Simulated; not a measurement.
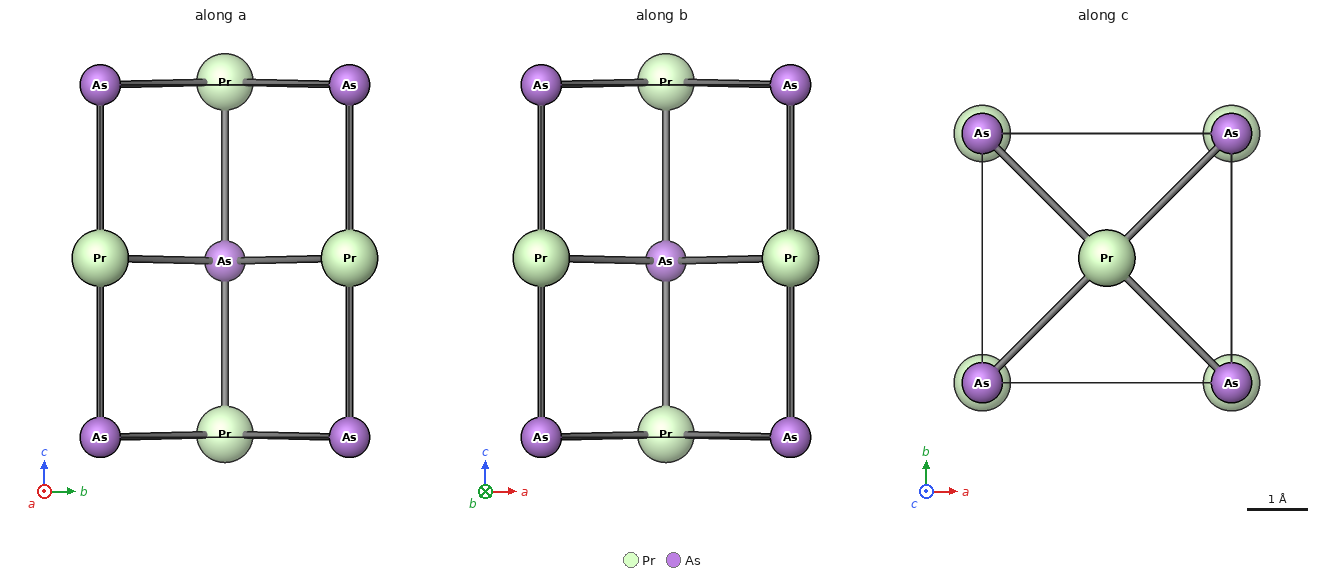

The crystal in a ball-and-stick representation, seen along the a axis, along the b axis and along the c axis. The conventional unit cell is drawn as a box.

The composition is PrAs.

**To which atoms is each As bonded?**

Each As has six Pr in an octahedral arrangement at about 2.9 to 3.0 Å.

**How do the bonded atoms link up through the crystal?**

The bonds build a three-dimensional framework.

The structure was taken from a structure type known for this compound. The cell was then strained or its atoms displaced on purpose. It was the input of a calculation with the program.

Timing: the PBEsol single point behind this (2 atoms in its input) needed 13 s of wall time on 4 threads of Arm Neoverse N1, with a peak memory of 0.56 GiB. The host was shared with other jobs. The program was a development build.
